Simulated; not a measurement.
```
CELL_PARAMETERS angstrom
2.81089 -2.81089 0.00000
2.81089 2.81089 0.00000
0.00000 0.00000 5.73422
ATOMIC_POSITIONS crystal
Ge 0.00000 0.00000 0.00000
Ge 0.50000 0.50000 0.50000
Se 0.50000 0.50000 0.00000
Se 0.00000 0.00000 0.50000
```

Space group I4/mmm; started from the rocksalt prototype, which need not be the ambient phase; changed on purpose from its base cell (uniaxial z strain +2.0%).

Method: DFT, r2SCAN, plane waves, PAW.

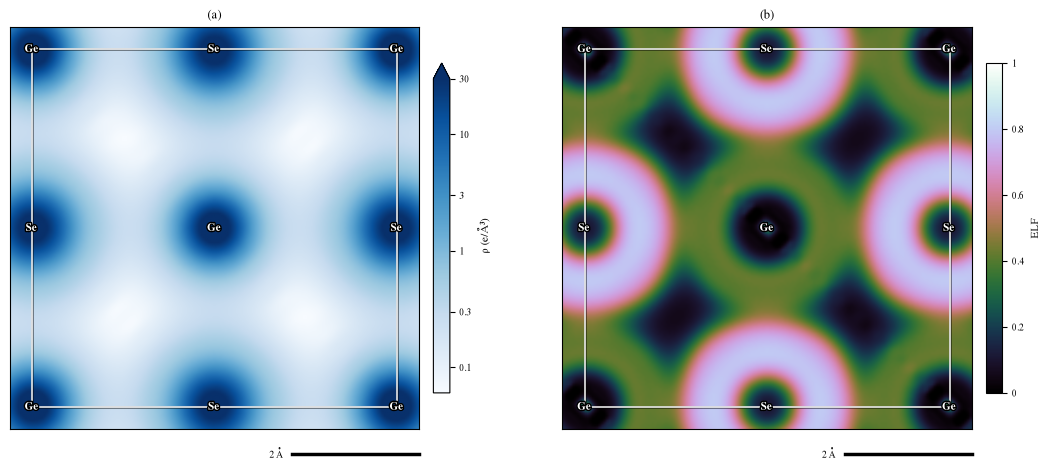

GeSe. (a) valence pseudo-density; (b) electron localisation function on the (110) plane of the conventional cell.

The density is the valence pseudo-density of a PAW calculation; it isn't the true density close to the nuclei.

Q: Interpret the plot.

A: The section cuts through Ge and Se sites. Ge–Se (2.81 Å): ρ at the midpoint is about 0.29 e/Å³; the ELF is about 0.50 at the midpoint. Ge–Se (2.87 Å): the density is about 0.26 e/Å³ at the midpoint; the ELF is about 0.50 at the midpoint. Between the atoms the lowest density in this plane is 0.06 e/Å³.

Run time: the r2SCAN single point behind this (2 atoms in its input) took 2.9 s of wall time on 2 threads of AMD EPYC 7R13 (Zen 3), with a peak memory of 0.63 GiB. Command: `dft run input.yaml --threads 2 --pin off --max-ram 29491MiB --backend cpu --events-out ev --progress --plain --runs-dir out`. The host was shared, and the program was a development build.
